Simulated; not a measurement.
AlNi3 (4 atoms in the cell), run with an electronic-structure code.

```
crystal:
  lattice:
    - [2.6159397522, 0.0, 0.0]
    - [0.0, 3.3985803684, 0.0]
    - [0.0, 0.0, 5.140070814]
  atoms:
    - { symbol: Al, position: [0.5, 0.5, 0.5] }
    - { symbol: Ni, position: [0.0, 0.0, 0.7535723443] }
    - { symbol: Ni, position: [0.0, 0.0, 0.2464276557] }
    - { symbol: Ni, position: [0.5, 0.5, 0.0] }
basis:
  ecutwfc: 420
kpoints:
  mp_grid: { grid: [18, 14, 10] }
hamiltonian:
  xc: pbe
scf:
  occupations: { method: gaussian, width: 0.1 }
  convergence: { dr2_threshold: 1.0e-14 }
  max_iter: 60
output:
  forces: true
  eigenvalues: true
  stress: true
```

Run as:
```bash
dft run input.yaml --threads 4 --pin off --max-ram 8192MiB --backend cpu --events-out ev --progress --plain --runs-dir out
```

### Will this run converge, and how?

Converged, in 14 iterations. The residual falls at every step. From the first spectrum the program read the system as a metal and chose the Kerker preconditioner. The input holds an odd setting (a threshold meant to be out of reach), but it does no harm here.

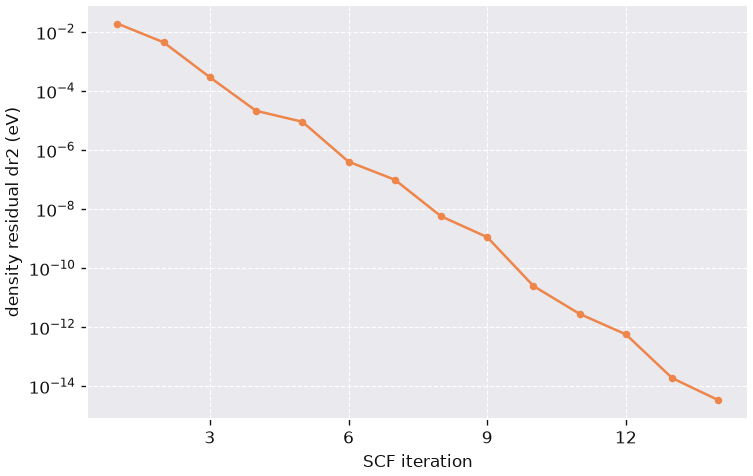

SCF iterations of a calculation: density residual dr2. The starting density is a sum of atomic densities corrected by a trained network.

Run time: the run behind this (4 atoms in its input) took 33 s on 4 threads of AMD EPYC (Zen 3), with a peak memory of 0.81 GiB. The host was shared, and the program was a development build.
